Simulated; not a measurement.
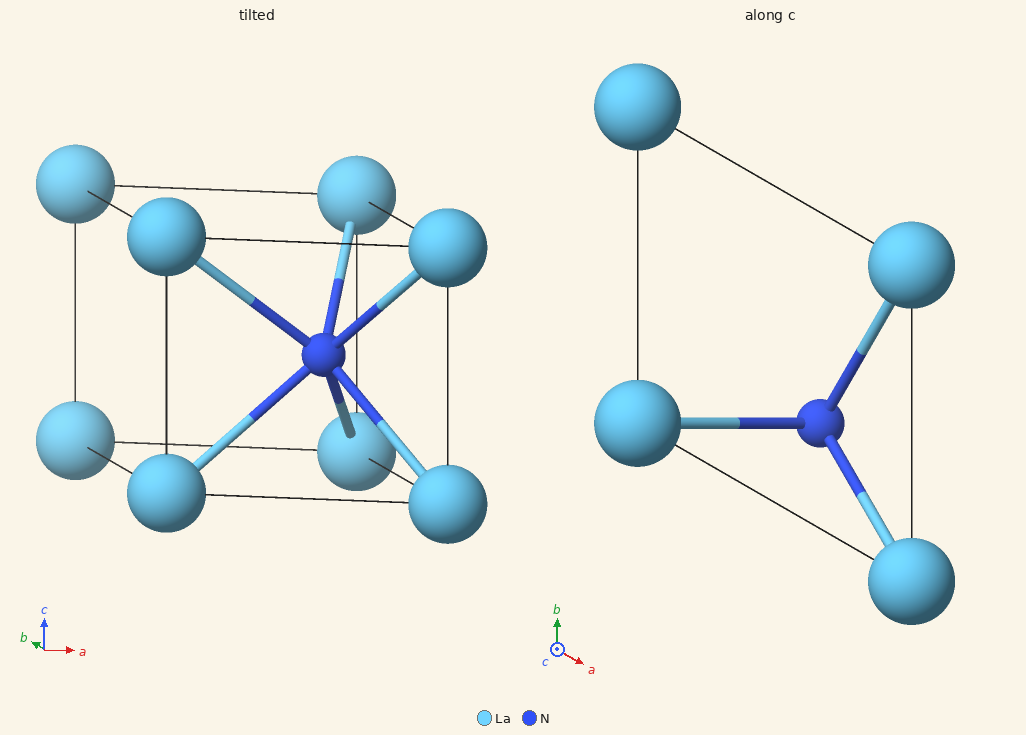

Crystal structure, ball-and-stick style, seen slightly off an axis and along the c axis. The parallelepiped is the conventional unit cell.

LaN, tungsten carbide (WC) type, space group P-6m2 (No. 187), a = 3.567 Å, b = 3.567 Å, c = 3.248 Å, α = 90.00°, β = 90.00°, γ = 120.00°. Source of the structure: a structure type filled with these elements by a generator (whether the compound takes this form wasn't checked). Earlier steps of the study, as a rule a relaxation of our own, may have changed the cell and positions, so they can lie some per cent off the listed ones. It was the input of a calculation with the program.

This one geometry was computed with an electronic-structure code (DFT, plane waves, PAW) at four levels of theory: PBE with spin-orbit coupling, LDA, r2SCAN and PBEsol.

> Which level gives the highest pressure at this volume, and what does that say about its equilibrium volume?

Highest: PBE with spin-orbit coupling (0.0 GPa), which points to the largest equilibrium volume. Lowest, with the smallest volume: LDA (-7.3 GPa). Levels within 0.5 GPa of each other can't be told apart.

> How does the band gap change with the level of theory?

All levels give a metal.

> Collect the results in a table.

| level | cutoff (eV) | k-mesh of the run's cell | gap (eV) | pressure (GPa) |
| --- | --- | --- | --- | --- |
| PBE with spin-orbit coupling | 420 | 12×12×10 | metal | 0.0 |
| LDA | 420 | 12×12×10 | metal | -7.3 |
| r2SCAN | 500 | 12×12×10 | metal | -0.7 |
| PBEsol | 420 | 12×12×10 | metal | -4.5 |

Gaps are taken on the k-mesh or band path of each run.

Wall-clock times with 2 atoms in the input: LDA single point, 2.8 s; PBEsol single point, 3.1 s; r2SCAN single point, 6.4 s; PBE single point with spin-orbit coupling, 14 s. They ran on 2 threads of Arm Neoverse V2. Launch command: `dft run input.yaml --threads 2 --pin off --max-ram 2662MiB --backend cpu --events-out ev --progress --plain --runs-dir out`. Each time covers all that its run computed. The hosts were shared, and the program was a development build.
